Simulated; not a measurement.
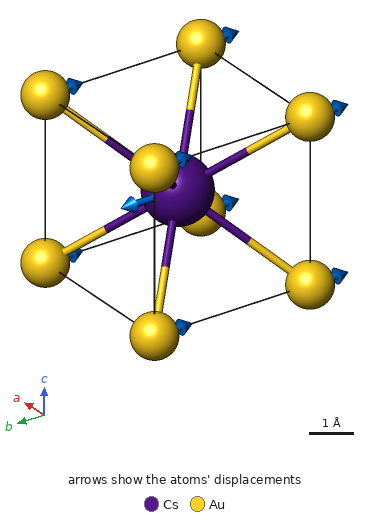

The lowest optical mode of a crystal of CsAu (a generated structure), space group Pm-3m (No. 221), at the zone centre. The blue arrows are the displacements of the atoms (eigenvector over the root of the mass), of arbitrary overall length and sign. Style: ball-and-stick. Shown: the cell of the calculation, from a free direction.

Method: DFT PBE, scalar-relativistic, plane waves, PAW. (plane-wave cutoff 420 eV; k-point mesh 6 × 6 × 6; occupations fixed; no spin polarisation)

Frequencies are those without the non-analytic (LO–TO) term.

Q: Is the structure stable against all modes at this point?

A: Yes: this softest mode has a real frequency, and so have all others here. That speaks for this wave vector alone: the rest of the zone isn't judged here. This is the T₁u mode (triply degenerate; one member of the set is drawn) at 47 cm⁻¹, the only optical level, infrared-active by symmetry. The Cs sublattice moves against the Au sublattice, along b; the kinetic energy is shared as Cs 60 %, Au 40 %. Its infrared intensity is 1.4 (D/Å)²/amu for the set. The value is the transverse one; the longitudinal partner lies at 68 cm⁻¹.

The PBE phonon run behind this needed 41 s of wall time on one thread of AMD EPYC 9R45 (Zen 5), with a peak memory of 0.64 GiB. Command: `dft run input.yaml --threads 1 --pin off --max-ram 2048MiB --backend cpu --events-out ev --progress --plain --runs-dir out`. The host was shared with other jobs. The program was a development build.
